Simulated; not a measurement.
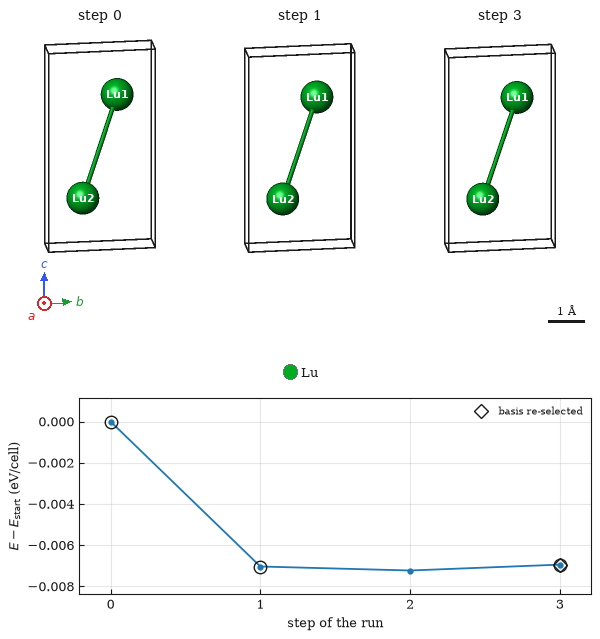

Frames of a relaxation of crystalline Lu (a generated structure, set up in P6_3/mmc), marked on the history of the run. Style: ball-and-stick. Shown: the cell of the calculation, from a free direction.

All numbers below come from DFT r2SCAN, scalar-relativistic, plane waves, PAW.

Input file:
```yaml
crystal:
  lattice:
    - [3.510000557, 0.0, 0.0]
    - [-1.7550002785, 3.0397496497, 0.0]
    - [0.0, 0.0, 5.5633508829]
  atoms:
    - { symbol: Lu, position: [0.3333333333, 0.6666666667, 0.75] }
    - { symbol: Lu, position: [0.6666666667, 0.3333333333, 0.25] }
basis:
  ecutwfc: 500
kpoints:
  mp_grid: { grid: [15, 15, 8] }
hamiltonian:
  xc: r2scan
scf:
  occupations: { method: gaussian, width: 0.1 }
output:
  forces: true
  stress: true
  eigenvalues: true
relax:
  adjacent_minimum: "off"
  f_tol: 0.005
  max_steps: 80
  cell: { stress_tol: 0.05 }
```

Run as
```bash
dft run input.yaml --threads 4 --pin off --max-ram 10240MiB --backend cpu --events-out ev --progress --plain --runs-dir out
```

Question: Describe the path.

Answer: After 2 accepted moves (3 points after the start) the energy has fallen by 6.9 meV per cell of the calculation. All forces vanish by symmetry, so only the cell relaxes. Pressure: −0.97 GPa at the start and 0.00 GPa at the end. At 1 point the geometry stayed and the basis and grid were re-selected for the new cell (energy shift of 0.3 meV per cell of the calculation at most each time). The atoms keep their places relative to the cell (all moves are under 0.005 Å). The volume changes by −2.3 %, with a = b 3.510 → 3.505 Å (−0.1 %), c 5.563 → 5.451 Å (−2.0 %). Near-neighbour distances that change, for instance: Lu1–Lu2 3.442 → 3.394 Å, Lu1–Lu1 3.510 → 3.505 Å. The space group stays P6_3/mmc (No. 194). Energy changes below include the shifts from bases selected anew. From step 0 to 1: volume −2.4 %, energy −7.0 meV per cell of the calculation. From step 1 to 3: energy +0.1 meV per cell of the calculation.

| step | E − E(0), meV/atom | pressure, GPa | volume, Å³/atom | note |
| --- | --- | --- | --- | --- |
| 0 | 0.00 | -0.97 | 29.679 |  |
| 1 | -3.52 | 0.06 | 28.973 |  |
| 2 | -3.61 | 0.01 | 28.993 |  |
| 3 | -3.47 | 0.00 | 28.993 | same geometry, new basis |

Timing: the r2SCAN cell relaxation behind this (2 atoms in its input) took 32 s (wall time) on 4 threads of Arm Neoverse V2, with a peak memory of 0.68 GiB. The host was shared, so the time is rough. The program was a development build.
